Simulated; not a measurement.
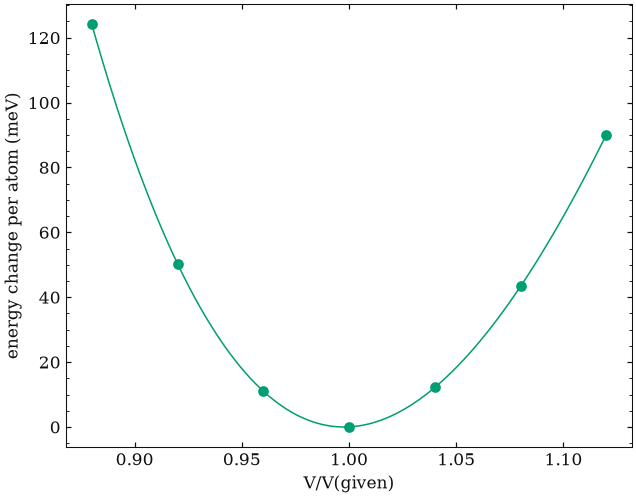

The figure shows the energy change per atom against V/V(given).

Computed with an electronic-structure code: plane-wave DFT, scalar-relativistic PAW made under PBE with cores redone for the functional, no dispersion; the given relaxed cell is scaled uniformly, energy at zero smearing counts from the unscaled cell, pressure at the given Fermi-Dirac smearing is positive in compression. Level: BLYP, no spin polarisation.

### For which of these solids was it computed?
A. V, Fm-3m (No. 225), 14.3 Å³/atom
B. In, P6/mmm (No. 191), 31.5 Å³/atom
C. Cd, Im-3m (No. 229), 28.5 Å³/atom

A, V: energy change per atom from 0 meV to 124 meV, V0 14.29 Å³/atom, B0 163 GPa. The others give: Cd, energy change per atom from 0.00 meV to 18.73 meV, V0 28.77 Å³/atom, B0 8.59 GPa; In, energy change per atom from 0.00 meV to 43.11 meV, V0 31.67 Å³/atom, B0 21.2 GPa.

Cost: 21 timed runs behind this (BLYP equation of state) took 0.84 to 4.2 s of wall time each (median 1.4 s), on 2 threads of Arm Neoverse V2 (where recorded). Some hosts were shared with other jobs. The program was a development build.
